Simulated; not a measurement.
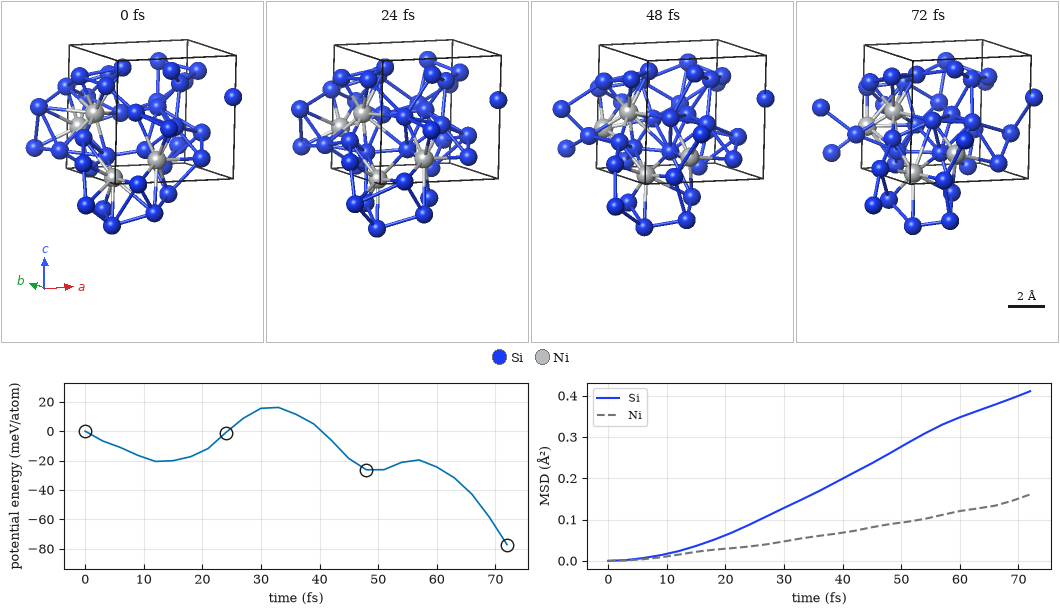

A Born-Oppenheimer molecular dynamics run of an amorphous cell of composition Si$_{5}$Ni (24 atoms in the cell), 72 fs long. Frames and the history of the run. Style: ball-and-stick. Shown: the simulation cell, slightly off an axis. Bonds to atoms that aren't drawn are left out.

Method: DFT PBE, scalar-relativistic, plane waves, PAW. Set-up: plane-wave cutoff 320 eV; k-point mesh 1 × 1 × 1; Fermi-Dirac smearing 0.212 eV; set temperature 2460 K; time step 3 fs.

### What happens in this trajectory?

The mean temperature in the second half is 2622 K (standard deviation 254 K). The potential energy still changes at the end, so equilibrium isn't shown. The potential energy in the second half lies on average 25.9 meV per atom below the first frame. The mean pressure there is 12.8 GPa. In the second half of the run the atoms are, in the root-mean-square, this far from where they began (common drift taken out): Si 0.55 Å, Ni 0.32 Å. The run lasts only 72 fs, too short to tell vibration from diffusion. Bond changes: 3 Si–Si bonds form between 42 fs and 72 fs; 4 Si–Si bonds break between 45 fs and 54 fs.

Limits of the set-up: the cutoff lies below the recommended one; the periodic images lie only 7.1 Å apart, so the values are limited by the cell's size; an element that often carries a moment was run without spin polarisation.

Run time: the PBE dynamics run behind this (24 atoms in its input) needed 1.7 min on 2 threads of Intel Xeon at 2.5 GHz (Skylake/Cascade Lake), with a peak memory of 0.48 GiB. The command was `dft run input.yaml --threads 2 --pin off --max-ram 5120MiB --backend cpu --events-out ev --progress --plain --runs-dir out`. The host was shared with other jobs. The program was a development build.
